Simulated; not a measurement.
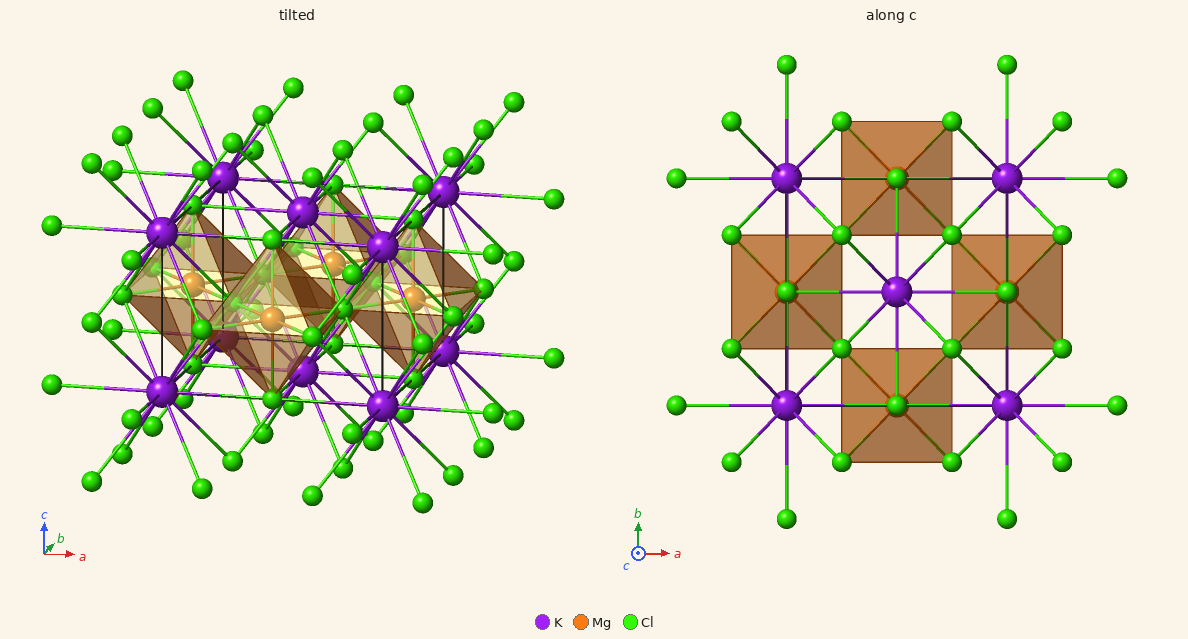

Shown here is a polyhedral view of the crystal, taken slightly off an axis and along the c axis. The frame is the conventional unit cell; atoms at its boundary are shown with their periodic copies. A few atoms beyond the faces are included.

KMgCl3, space group Cmmm (No. 65), a = 6.917 Å, b = 7.128 Å, c = 4.966 Å, α = 90.00°, β = 90.00°, γ = 90.00°. The cell started as a structure type filled with these elements by a generator (whether the compound takes this form wasn't checked). The cell was then strained or its atoms displaced on purpose. It went into a calculation with the program.

This one geometry was computed with an electronic-structure code (DFT, plane waves, PAW) at three levels of theory: PBE, HSE06 and r2SCAN. It was relaxed with r2SCAN and then strained.

Question: How does the band gap change with the level of theory?

Answer: PBE: a gap of 4.39 eV, indirect; r2SCAN: a gap of 5.27 eV, indirect; HSE06: a gap of 5.81 eV, indirect.

Question: Collect the results in a table.

Answer:
| level | cutoff (eV) | k-mesh of the run's cell | gap (eV) | pressure (GPa) |
| --- | --- | --- | --- | --- |
| PBE | 420 | 6×6×6 | 4.39 | 1.2 |
| HSE06 | 420 | 4×4×4 | 5.81 | 0.4 |
| r2SCAN | 500 | 6×6×6 | 5.27 | 0.0 |

Gaps are taken on the k-mesh, the band path or extra points of each run.

Wall times with 5 atoms in the input: PBE single point, 4.2 s; r2SCAN single point, 12 s; HSE06 single point, 60 s. They ran on 2 threads of Arm Neoverse V2. Launch command: `dft run input.yaml --threads 2 --pin off --max-ram 2211MiB --backend cpu --events-out ev --progress --plain --runs-dir out`. The times give a sense of scale, and aren't a controlled comparison. The hosts were shared with other jobs. The program was a development build.
